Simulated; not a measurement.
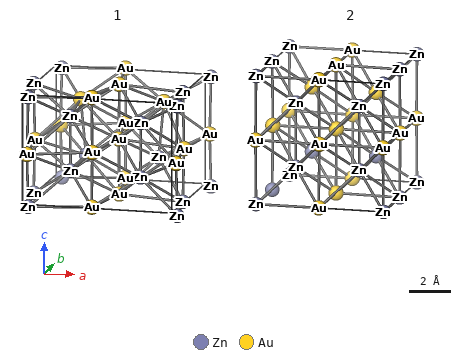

Two geometries of crystalline ZnAu (a generated structure, set up in P1) (coarse preliminary run), drawn at one scale. One is the start of a relaxation, the other its converged end. The picture is a ball-and-stick view of the cell of the calculation, reduced to other axes, seen slightly off an axis. Lengths and directions refer to the drawn axes.

Level of theory: DFT PBE, scalar-relativistic, plane waves, PAW. Set-up: plane-wave cutoff 420 eV; k-point mesh 2 × 2 × 2; occupations gaussian; smearing width 0.1 eV; mesh shifted by (0.5, 0.5, 0.5); no spin polarisation; cell and atoms relaxed; force threshold 0.04 eV/Å; at most 50 steps.

> Which geometry has the lower energy?

Structure 1 is the relaxed one. Case: elements placed on the bcc lattice with unlike neighbours. The energy falls by 1.579 eV per cell of the calculation in 14 accepted moves (19 points after the start). The largest force component goes from 1.1 to 0.04 eV/Å. Pressure: −0.06 GPa at the start and −0.04 GPa at the end. The line search rejected the trial steps at points 5, 11, 13 of the run, counted from 0. The SCF was repeated twice at an unchanged geometry on a basis and grid sized afresh for the cell, which shifted the energy by 52.9 meV per cell of the calculation at most. An Au atom moves most relative to the cell: 0.38 Å along [1 2 2]. Largest moves by element: Au 0.38 Å, Zn 0.31 Å. The volume changes by −0.4 %, with a 6.428 → 7.522 Å (+17.0 %), b 6.428 → 6.398 Å (−0.5 %), c 6.428 → 5.496 Å (−14.5 %), γ 90.0° → 89.8°. Among the contacts that change: Au–Au 3.203 → 4.247 Å, Au–Zn 3.219 → 2.648 Å, Au–Zn 3.252 → 2.719 Å, Au–Zn 3.220 → 2.702 Å. Among the angles between lasting bonds that change: Au–Zn–Au 70.4° → 98.5°, Au–Zn–Au 109.2° → 131.4°, Au–Zn–Au 108.2° → 129.1°. The space group (tolerance 0.01 Å) goes from P1 (No. 1) to P2 (No. 3). Cost: 3.9 min on 4 threads of Arm Neoverse V1, with other jobs on the host, peak memory 1 GiB.

Limits of the set-up: the k-point mesh may be coarse for a cell with partly filled bands.
